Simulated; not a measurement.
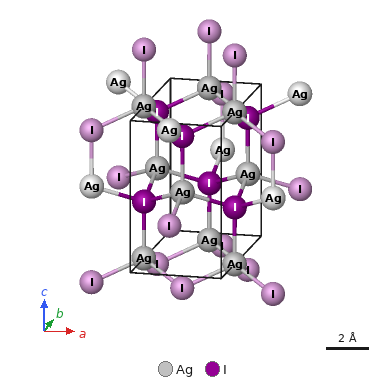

Shown here is a ball-and-stick view of the crystal, taken slightly off an axis. The conventional unit cell is outlined; an atom on or near a face, edge or corner is repeated at each equivalent position. Atoms just outside the outline that bond to atoms inside are added, in fainter colours.

AgI, space group Cmc2_1 (No. 36), a = 4.511 Å, b = 8.056 Å, c = 7.599 Å, α = 90.00°, β = 90.00°, γ = 90.00°. The cell started as a structure type filled with these elements by a generator (whether the compound takes this form wasn't checked). The cell was then strained or its atoms displaced on purpose. It was run through an electronic-structure code as a DFT input.

This one geometry was computed with an electronic-structure code (DFT, plane waves, PAW) at three levels of theory: PBE, r2SCAN and HSE06. It was relaxed with r2SCAN and then strained.

> How does the band gap change with the level of theory?

PBE: a gap of 1.33 eV, direct; r2SCAN: a gap of 1.83 eV, direct; HSE06: a gap of 2.49 eV, direct.

> Collect the results in a table.

| level | cutoff (eV) | k-mesh of the run's cell | gap (eV) | pressure (GPa) |
| --- | --- | --- | --- | --- |
| PBE | 420 | 6×6×4 | 1.33 | 1.6 |
| r2SCAN | 500 | 6×6×4 | 1.83 | 0.9 |
| HSE06 | 420 | 6×6×2 | 2.49 | 1.4 |

Gaps are taken on the k-mesh, the band path or extra points of each run.

Wall-clock times with 4 atoms in the input: PBE single point, 7.5 s; r2SCAN single point, 14 s; HSE06 single point, 2.1 min. They ran on 4 threads of Arm Neoverse V1. Launch command: `dft run input.yaml --threads 4 --pin off --max-ram 4608MiB --backend cpu --events-out ev --progress --plain --runs-dir out`. This isn't a like-for-like benchmark. The hosts were shared, and the program was a development build.
